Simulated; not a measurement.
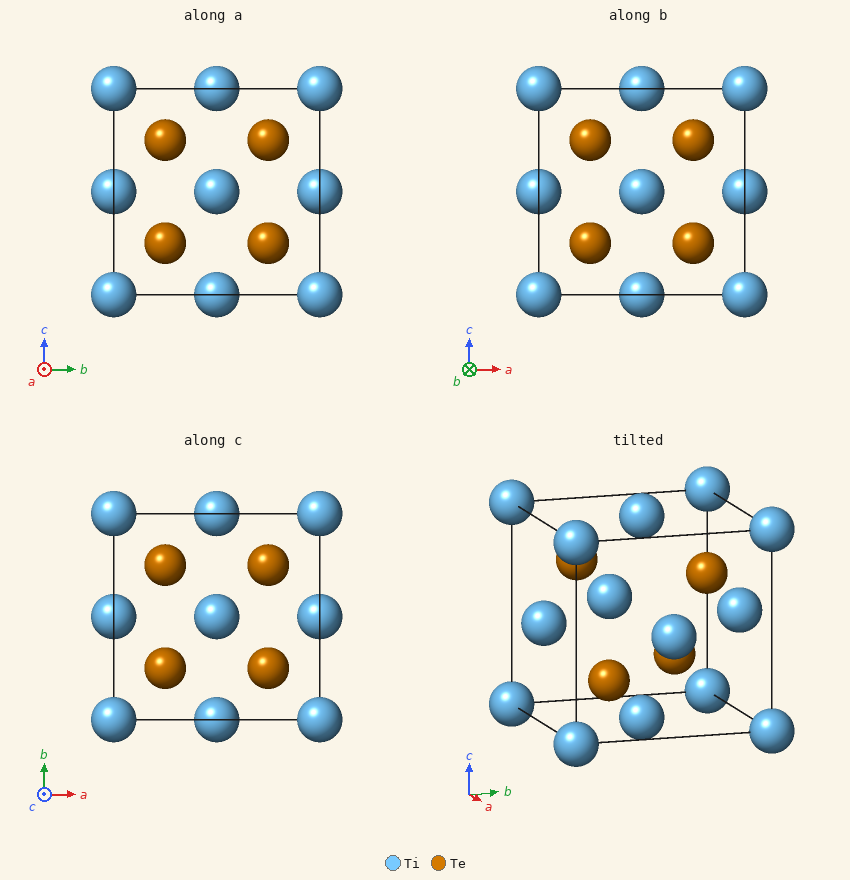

Spheres-only representation of a periodic structure, projected along the a axis, along the b axis, along the c axis and slightly off an axis. The frame is the conventional unit cell; atoms at its boundary are shown with their periodic copies.

Lattice parameters: a = 6.414 Å, b = 6.414 Å, c = 6.414 Å, α = 90.00°, β = 90.00°, γ = 90.00°. Put a along x and b in the xy plane.

**Express the structure as a POSCAR file.**

```
Ti Te
1.0
     6.414    0.000    0.000
     0.000    6.414    0.000
     0.000    0.000    6.414
Ti Te
4 4
Direct
  0.0000 0.0000 0.0000
  0.0000 0.5000 0.5000
  0.5000 0.0000 0.5000
  0.5000 0.5000 0.0000
  0.2500 0.2500 0.7500
  0.2500 0.7500 0.2500
  0.7500 0.2500 0.2500
  0.7500 0.7500 0.7500
```

Note that this is a generated cell, made by putting these elements into a known structure type (the compound may or may not exist in this form), and that it hasn't been relaxed. An electronic-structure calculation with the program was run on it.

Cost: the run behind this (4 atoms in its input) took 79 s on one thread (processor not recorded). The program was a development build.
